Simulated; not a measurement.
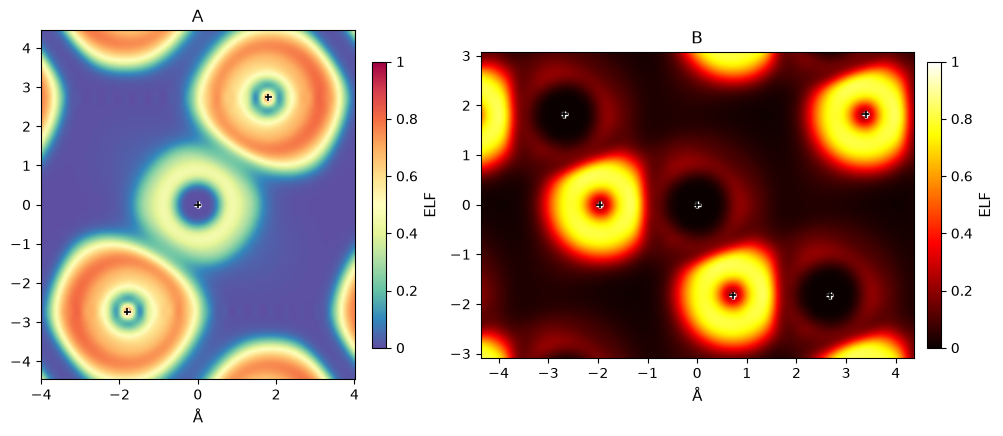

The ELF of 2 systems, each on a plane through atoms (crosses mark nuclei in the plane).

The calculation used DFT, PBE, plane waves, PAW.

System 1: PbI$_{2}$, the (110) plane of the conventional cell. Space group P-3m1; started from the 1T (CdI2) bulk prototype, which need not be the ambient phase; changed on purpose from its base cell (hydrostatic strain +3.9%).

```xyz
3
Lattice="4.7421 0.0000 0.0000 -2.3710 4.1068 0.0000 0.0000 0.0000 7.3224" Properties=species:S:1:pos:R:3 pbc="T T T"
Pb    0.0000    0.0000    0.0000
I     0.0000    2.7379    1.8028
I     2.3711    1.3689    5.5195
```

System 2: ZnO, the (110) plane of the conventional cell. Space group R3m; started from the zincblende prototype, which need not be the ambient phase; changed on purpose from its base cell (epitaxial 111 strain -2.0%); computed pressure about 10 GPa in this cell.

```cif
data_structure
_symmetry_space_group_name_H-M 'P 1'
_symmetry_Int_Tables_number 1
_cell_length_a 3.1549
_cell_length_b 3.1549
_cell_length_c 8.0257
_cell_angle_alpha 90.000
_cell_angle_beta 90.000
_cell_angle_gamma 120.000
_cell_volume 69.18
loop_
_atom_site_label
_atom_site_type_symbol
_atom_site_fract_x
_atom_site_fract_y
_atom_site_fract_z
_atom_site_occupancy
Zn1 Zn 0.00000 0.00000 0.99697 1
Zn2 Zn 0.33333 0.66667 0.66363 1
Zn3 Zn 0.66667 0.33333 0.33030 1
O1 O 0.00000 0.00000 0.75303 1
O2 O 0.33333 0.66667 0.41970 1
O3 O 0.66667 0.33333 0.08637 1
```

Q: Match each panel to its system.

A: Panel A is system 1, PbI$_{2}$: the plane holds Pb and I. Pb–I (3.28 Å): the ELF is about 0.35 at the midpoint and 0.25 at its lowest between the atoms. Panel B is system 2, ZnO: the plane holds Zn and O. Zn–O (1.96 Å): the ELF peaks at about 0.85 in the valence shell of O, 0.6 Å from its nucleus, and is about 0.25 at the midpoint: no shared electron pair shows on this line.

Run times: of two timed runs behind this (PBE single point; inputs of 2 to 3 atoms), the shorter needed 1.9 s of wall time and the longer 2.5 s, on 2 to 4 threads of Arm Neoverse V1 or Arm Neoverse V2. Launch command of the longer: `dft run input.yaml --threads 2 --pin off --max-ram 2211MiB --backend cpu --events-out ev --progress --plain --runs-dir out`. The hosts were shared, so the times are rough. The program was a development build.
